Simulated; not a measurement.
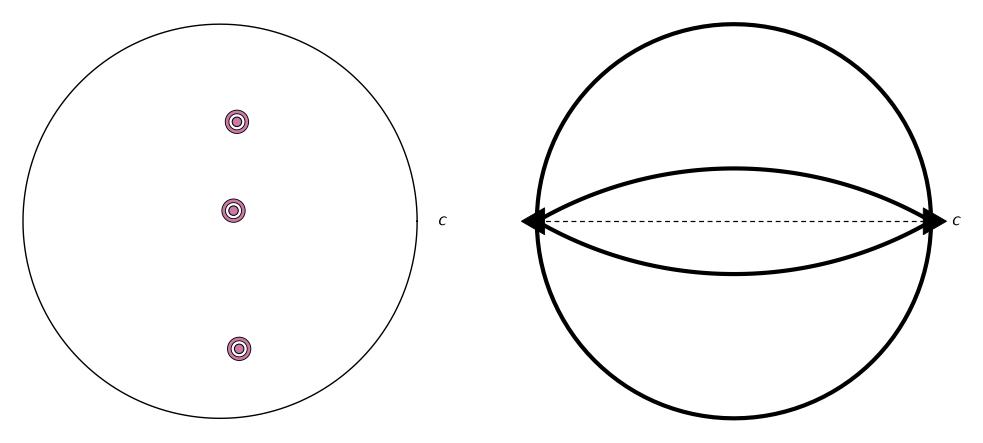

Stereographic projection: filled dots lie in the upper hemisphere, open rings in the lower; heavy lines are mirror planes (a heavy rim: a mirror in the plane of the page); lens, triangle, square and hexagon are 2-, 3-, 4- and 6-fold axes, a lens in an open square is −4, a triangle in an open hexagon −6; thin dashed diameters join the ends of axes that lie in the page; a small open circle marks inversion. The a axis points at the viewer. Left: one general form; right: the symmetry elements. Computed from the symmetry operations of a computed or model structure of composition BN, which need not be its known form.

> Name the crystal class.

3m (C3v), order 6, trigonal system: one threefold axis, three mirror planes.

> Which physical properties does it allow?

It is not centrosymmetric; polar, so pyroelectricity and piezoelectricity are allowed; it is not chiral.

Run time: a run of the PBEsol cell relaxation behind this (10 atoms in its input) took 53 s of wall time on one thread of Arm Neoverse V2, with a peak memory of 0.34 GiB. The host was shared, and the program was a development build.
